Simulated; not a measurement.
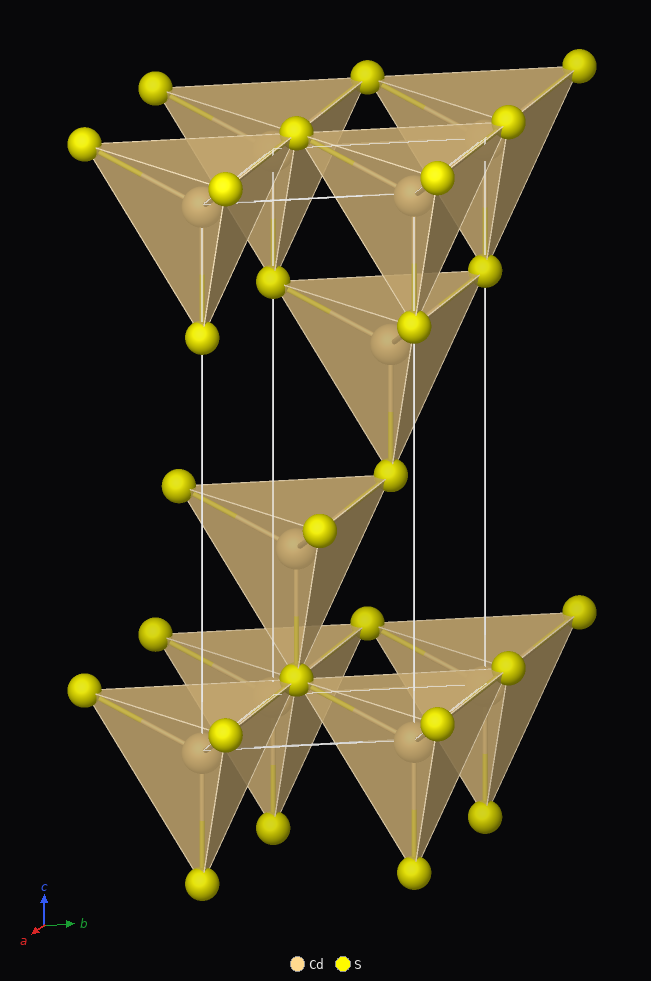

A polyhedral picture of a crystal structure, seen slightly off an axis. The parallelepiped is the conventional unit cell. Some neighbours outside the box are added.

CdS, space group R3m (No. 160), a = 4.001 Å, b = 4.001 Å, c = 10.531 Å, α = 90.00°, β = 90.00°, γ = 120.00°. The cell started as a structure type filled with these elements by a generator (whether the compound takes this form wasn't checked). The cell was then strained or its atoms displaced on purpose. It was run through an electronic-structure code as a DFT input.

This one geometry was computed with an electronic-structure code (DFT, plane waves, PAW) at three levels of theory: PBE, r2SCAN and HSE06. It was relaxed with r2SCAN and then strained.

Q: How does the band gap change with the level of theory?

A: PBE: a gap of 1.01 eV, direct; r2SCAN: a gap of 1.45 eV, direct; HSE06: a gap of 2.02 eV, direct.

Q: Collect the results in a table.

A:
| level | cutoff (eV) | k-mesh of the run's cell | gap (eV) | pressure (GPa) |
| --- | --- | --- | --- | --- |
| PBE | 420 | 8×8×8 | 1.01 | 3.9 |
| r2SCAN | 500 | 8×8×8 | 1.45 | 2.5 |
| HSE06 | 420 | 6×6×6 | 2.02 | 2.8 |

Gaps are taken on the k-mesh or band path of each run.

Wall-clock times with 2 atoms in the input: PBE single point, 1.3 s; r2SCAN single point, 3.6 s; HSE06 single point, 32 s. They ran on 4 threads (processor not recorded). Each time covers all that its run computed. The program was a development build.
